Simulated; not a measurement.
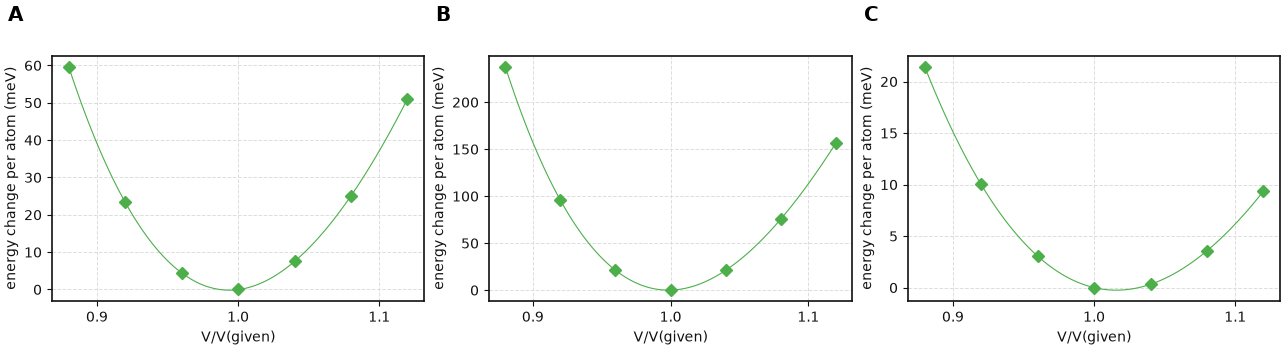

Each panel shows the energy change per atom against V/V(given) for one of these solids: Ca, Fd-3m (No. 227), 78.9 Å³/atom; Lu, Fm-3m (No. 225), 29.1 Å³/atom; Ru, Fm-3m (No. 225), 13.9 Å³/atom.

Method: plane-wave DFT, scalar-relativistic PAW made under PBE with cores redone for the functional, no dispersion; the given relaxed cell is scaled uniformly, energy at zero smearing counts from the unscaled cell, pressure at the given Fermi-Dirac smearing is positive in compression. Level: PBE, no spin polarisation.

> Match the panels to the solids.

A is Lu (energy change per atom from 0.00 meV to 59.66 meV, V0 28.92 Å³/atom, B0 42.2 GPa); B is Ru (energy change per atom from 0 meV to 238 meV, V0 13.83 Å³/atom, B0 306 GPa); C is Ca (energy change per atom from 0.00 meV to 21.44 meV, V0 80.13 Å³/atom, B0 4.11 GPa).

Time and hardware: 21 timed runs behind this (PBE equation of state) needed 3.5 to 15 s of wall time each (median 8.4 s), on one thread (processor not recorded). The program was a development build.
